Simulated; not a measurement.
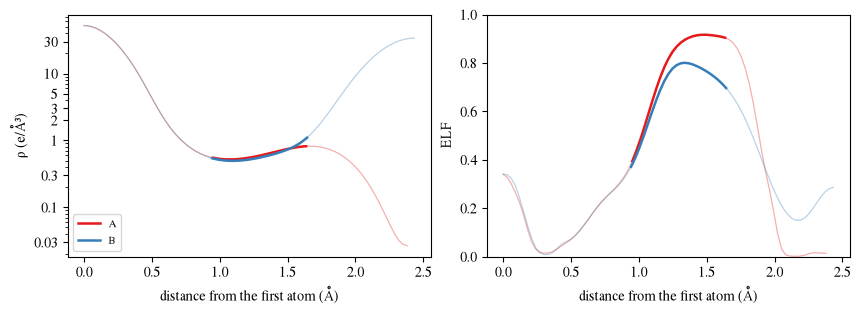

Ga$_{2}$AsP. Valence electron density and ELF along straight lines between neighbouring atoms. Thin, pale parts lie inside the atomic spheres.

Space group P-4m2; started from the ordered alloy on zincblende lattice prototype, which need not be the ambient phase.

Level of theory: DFT, r2SCAN, plane waves, PAW.

Core electrons are frozen (PAW), and the valence fields are smoothed inside the atomic spheres.

```cif
data_structure
_symmetry_space_group_name_H-M 'P 1'
_symmetry_Int_Tables_number 1
_cell_length_a 3.9313
_cell_length_b 3.9313
_cell_length_c 5.5532
_cell_angle_alpha 90.000
_cell_angle_beta 90.000
_cell_angle_gamma 90.000
_cell_volume 85.83
loop_
_atom_site_label
_atom_site_type_symbol
_atom_site_fract_x
_atom_site_fract_y
_atom_site_fract_z
_atom_site_occupancy
P1 P 0.00000 0.00000 0.00000 1
Ga1 Ga 0.00000 0.50000 0.75853 1
As1 As 0.50000 0.50000 0.50000 1
Ga2 Ga 0.50000 0.00000 0.24147 1
```

### Which curve belongs to which contact (Ga–As and Ga–P)? The first atom named is at distance zero.

Curve A: Ga–P (2.38 Å): the density is about 0.54 e/Å³ at the midpoint; the ELF peaks at about 0.90 in the valence shell of P, 0.9 Å from its nucleus, and is about 0.80 at the midpoint. Curve B: Ga–As (2.43 Å): ρ at the midpoint is about 0.52 e/Å³; the ELF peaks at about 0.80 between the atoms; localised, covalent bonding.

Cost: the r2SCAN relaxation behind this (4 atoms in its input) took 84 s (wall time) on 2 threads of Arm Neoverse N1. Launch command: `dft run input.yaml --threads 2 --pin off --max-ram 2211MiB --backend cpu --events-out ev --progress --plain --runs-dir out`. The host was shared, and the program was a development build.
